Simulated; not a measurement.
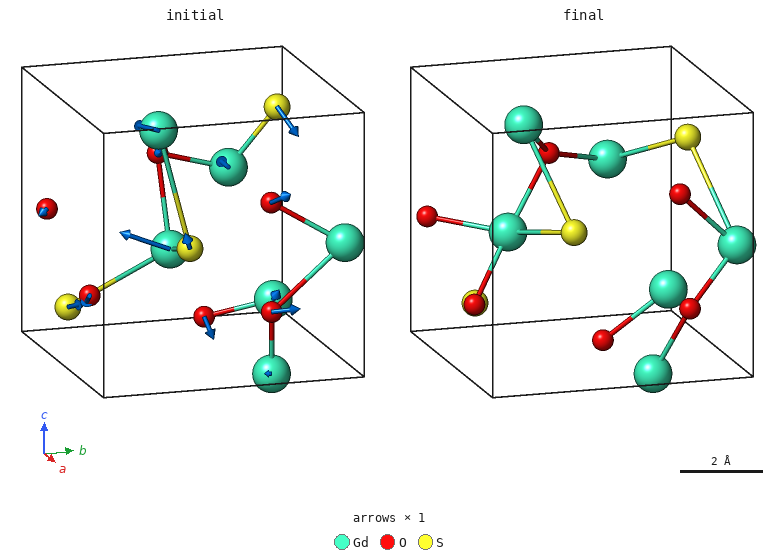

The structure of an amorphous cell of composition Gd$_{2}$SO$_{2}$ (coarse preliminary run) before (left) and after (right) a relaxation, at one scale. The blue arrows give the displacements, at their true length.

The picture is a ball-and-stick view of the cell of the calculation, seen slightly off an axis.

Computed with DFT PBE, scalar-relativistic, plane waves, PAW.

Input
```yaml
crystal:
  lattice:
    - [6.6878766445, 0.0, 0.0]
    - [0.0, 6.6878766445, 0.0]
    - [0.0, 0.0, 6.6878766445]
  atoms:
    - { symbol: Gd, position: [0.2985333568, 0.871253802, 0.1276577356], spin: 7.48 }
    - { symbol: Gd, position: [0.4048564109, 0.6660182761, 0.6705055969], spin: 7.48 }
    - { symbol: Gd, position: [0.9178304703, 0.6701204096, 0.0172912736], spin: 7.48 }
    - { symbol: Gd, position: [0.9161371284, 0.9524187814, 0.4906626586], spin: 7.48 }
    - { symbol: Gd, position: [0.482116261, 0.417220613, 0.3995042525], spin: 7.48 }
    - { symbol: Gd, position: [0.8743731055, 0.250083667, 0.9602993665], spin: 7.48 }
    - { symbol: O, position: [0.4339515244, 0.3849068945, 0.7537177424] }
    - { symbol: O, position: [0.1846130832, 0.6419559179, 0.0516829166] }
    - { symbol: O, position: [0.7329563813, 0.0305212657, 0.3176107814] }
    - { symbol: O, position: [0.9810891447, 0.6509525201, 0.2684122975] }
    - { symbol: O, position: [0.2518797622, 0.0180482262, 0.525540078] }
    - { symbol: O, position: [0.8644937311, 0.6855383708, 0.6503711077] }
    - { symbol: S, position: [0.1090798126, 0.1432302331, 0.1085178804] }
    - { symbol: S, position: [0.4950703641, 0.8242599554, 0.9090762781] }
    - { symbol: S, position: [0.853854187, 0.3773251294, 0.4978406786] }
basis:
  ecutwfc: 420
kpoints:
  mp_grid: { grid: [1, 1, 1] }
hamiltonian:
  xc: pbe
scf:
  occupations: { method: gaussian, width: 0.1 }
  lower_state_search: "off"
  convergence: { dr2_threshold: 0.0001 }
output:
  forces: true
  stress: false
  eigenvalues: true
  populations: true
magnetization:
  spin_polarized: true
relax:
  adjacent_minimum: "off"
  f_tol: 0.3
  max_steps: 10
```

Launched with:
```bash
dft run input.yaml --threads 8 --pin off --max-ram 14336MiB --backend cpu --events-out ev --progress --plain --runs-dir out
```

Question: Summarise the run.

Answer: The relaxation stopped without meeting its thresholds, so the last structure isn't shown to be converged. It used up its limit of 10 steps. Over 9 geometry steps the energy falls by 30.435 eV per cell of the calculation. The largest force component goes from 15 to 0.93 eV/Å. The atom that moves furthest is Gd5 (1.37 Å roughly along [0 −3 1]). By element the largest moves are Gd 1.37 Å, S 1.02 Å, O 0.85 Å. The cell stays as it was. Near-neighbour distances that change, for instance: Gd5–S14 5.230 → 3.447 Å, Gd2–O12 3.619 → 2.171 Å, Gd6–S14 3.829 → 2.499 Å, Gd5–Gd6 4.711 → 3.444 Å. New near contacts form, among them: Gd1–O11 (2.85 → 2.34 Å), Gd1–O9 (3.35 → 2.36 Å), Gd2–O12 (3.62 → 2.17 Å), Gd2–O8 (2.95 → 2.05 Å). Bond angles that change, for instance: O10–Gd3–O12 173.9° → 131.0°, S13–Gd6–S15 127.5° → 88.2°, Gd1–S14–Gd2 117.9° → 79.4°. The run took 34 s on 8 threads of Arm Neoverse N1, with other jobs on the host, peak memory 0.56 GiB.

Limits of the set-up: the periodic images lie only 6.7 Å apart, so the values are limited by the cell's size.
